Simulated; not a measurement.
The input:

```
crystal:
  lattice:
    - [2.9142842078, 0.0, 0.0]
    - [0.0, 2.9142842078, 0.0]
    - [0.0, 0.0, 8.260757719]
  atoms:
    - { symbol: Al, position: [0.0, 0.0, 0.0] }
    - { symbol: Al, position: [0.5, 0.5, 0.2458370852] }
    - { symbol: Al, position: [0.5, 0.5, 0.7541629148] }
    - { symbol: Ga, position: [0.0, 0.0, 0.5] }
    - { symbol: "N", position: [0.0, 0.0, 0.7561047541] }
    - { symbol: "N", position: [0.5, 0.5, 0.0] }
    - { symbol: "N", position: [0.0, 0.0, 0.2438952459] }
    - { symbol: "N", position: [0.5, 0.5, 0.5] }
basis:
  ecutwfc: 420
kpoints:
  mp_grid: { grid: [10, 10, 4] }
  band_path:
    path:
      - [[0.0, 0.0, 0.0], [0.0, 0.5, 0.0], [0.5, 0.5, 0.0], [0.0, 0.0, 0.0], [0.0, 0.0, 0.5], [0.0, 0.5, 0.5], [0.5, 0.5, 0.5], [0.0, 0.0, 0.5]]
      - [[0.0, 0.5, 0.0], [0.0, 0.5, 0.5]]
      - [[0.5, 0.5, 0.0], [0.5, 0.5, 0.5]]
    npoints: 14
hamiltonian:
  xc: pbe
scf:
  occupations: { method: gaussian, width: 0.02 }
  n_extra_bands: 20
output:
  forces: true
  stress: true
  eigenvalues: true
  populations: true
  dos: { projected: true, de: 0.02, nscf_kmesh: { grid: [15, 15, 6] } }
  bader: true
  write_density: true
  write_potential: true
  elf: true
  volumetric_format: npy
```

Launched with:
```bash
dft run input.yaml --threads 1 --pin off --max-ram 2560MiB --backend cpu --events-out ev --progress --plain --runs-dir out
```

Predict the main features of the band structure and density of states. The path is Γ–X–M–Γ–Z–R–A–Z|X–R|M–A.

A semiconductor. The gap along this path is 2.31 eV and indirect, from the valence-band top between A and Z to the conduction-band bottom at M; the smallest direct gap is 2.89 eV, at Γ. The direct gaps are 4.99 eV at M, 6.42 eV at A and 3.68 eV at Z. By projected weight, the top eV of the valence band is N 2p almost alone; the bottom eV of the conduction band is Ga 4s (55 %), Al 3s (15 %) and N 2p (15 %).

The structure is an invented one, so it need not be a known or stable phase.

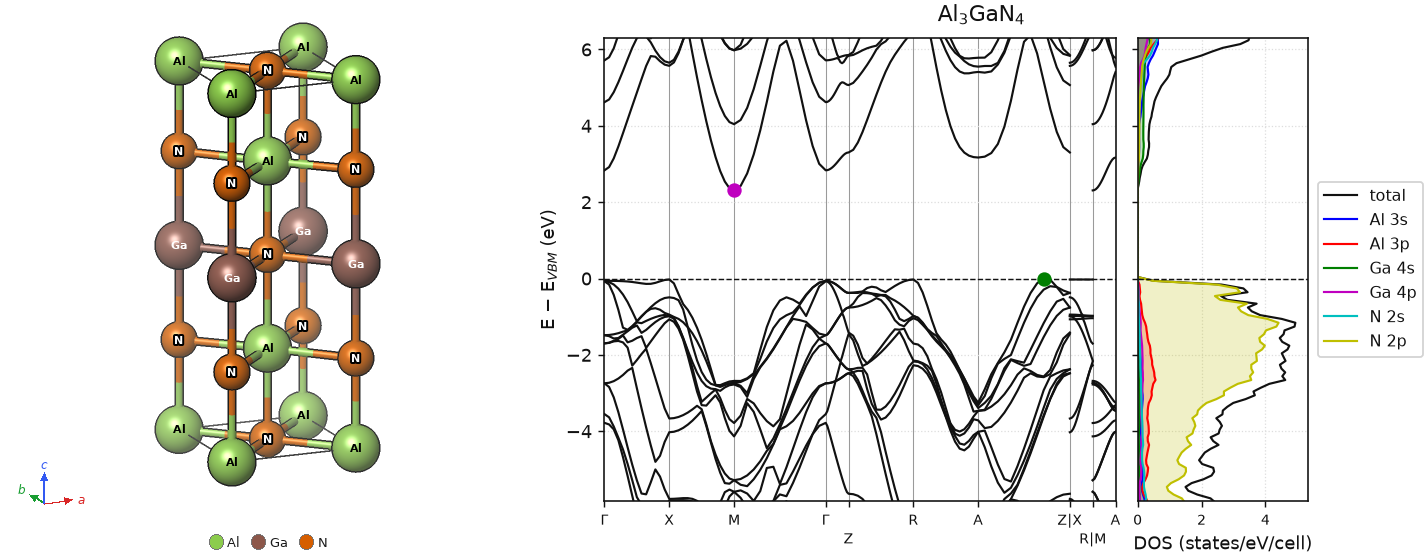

Band structure and density of states, beside the structure. Energies are counted from the top of the valence band. The partial curves are projected on Löwdin-orthogonalised atomic shells.

Timing: the PBE single point behind this (8 atoms in its input) took 3.5 min on one thread of Intel Xeon at 2.5 GHz (Skylake/Cascade Lake), with a peak memory of 0.52 GiB. The host was shared with other jobs. The program was a development build.
